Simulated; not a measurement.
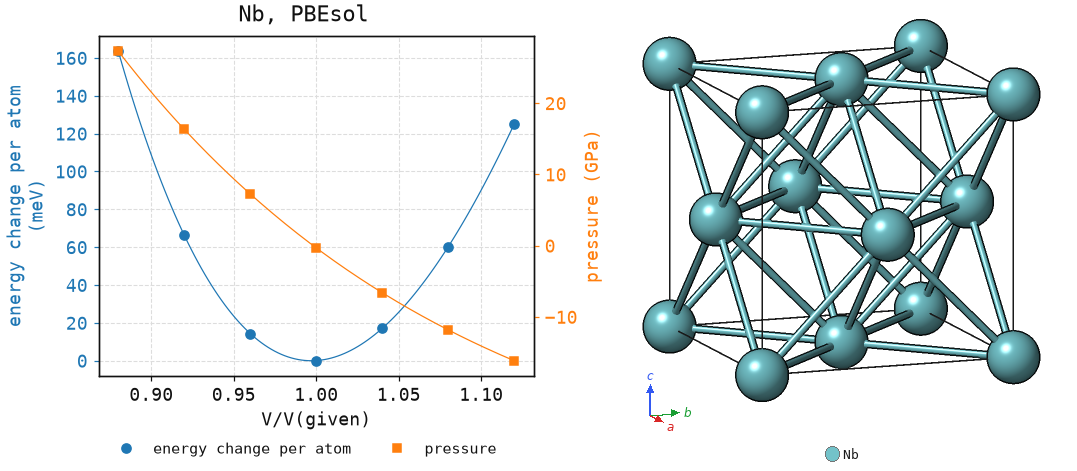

The figure shows the energy change per atom and pressure against V/V(given) for Nb, space group Fm-3m (No. 225). The conventional cell is drawn beside the plot.

The given structure:
```
Nb
1.0
     0.00000    2.08656    2.08656
     2.08656    0.00000    2.08656
     2.08656    2.08656    0.00000
Nb
1
Direct
  0.00000 0.00000 0.00000
```

Method: plane-wave DFT, scalar-relativistic PAW made under PBE with cores redone for the functional, no dispersion; the given relaxed cell is scaled uniformly, energy at zero smearing counts from the unscaled cell, pressure at the given Fermi-Dirac smearing is positive in compression. Level: PBEsol, no spin polarisation.

wave cutoff 420 eV; smearing width 0.1 eV; k mesh 15×15×15.

V(given) is 18.17 Å³/atom.

Question: How stiff is the solid, and where is its volume at rest?

Answer: A third-order Birch–Murnaghan fit gives V0 = 18.11 Å³/atom, B0 = 174 GPa and B′ = 3.6.

Question: What does the pressure do across the range?

Answer: It falls from 27.28 GPa at V/V(given) 0.88 to −16.17 GPa at 1.12, and changes sign near 1.00.

Timing: 7 timed runs behind this (PBEsol equation of state) needed 0.68 to 0.91 s of wall time each (median 0.86 s), on 2 threads (processor not recorded). The program was a development build.
